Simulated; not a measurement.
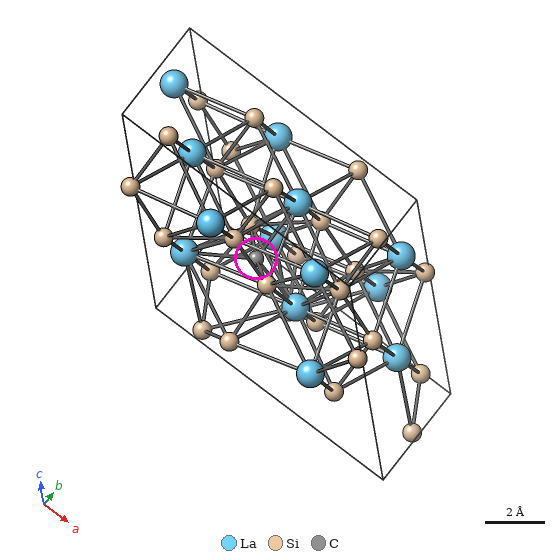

Figure: ball-and-stick view slightly off an axis. The box is the supercell; atoms on or close to its faces, edges and corners are drawn wherever they repeat. The host is LaSi2, in a cell of 30 sites, and the cell is neutral. A ring marks the defect's site.

### Spot the defect.

An interstitial carbon atom. It is bonded to three La and two Si in a distorted trigonal bipyramidal arrangement (about 2.5 to 2.6 Å to La, 1.9 Å to Si).

The atoms were relaxed in the host's cell with DFT PBE, scalar-relativistic, plane waves, PAW.

Cost: the PBE relaxation behind this (31 atoms in its input) took 4 min of wall time on 8 threads of Arm Neoverse V1, with a peak memory of 3.8 GiB. The machine was shared, so the time is rough. The program was a development build.
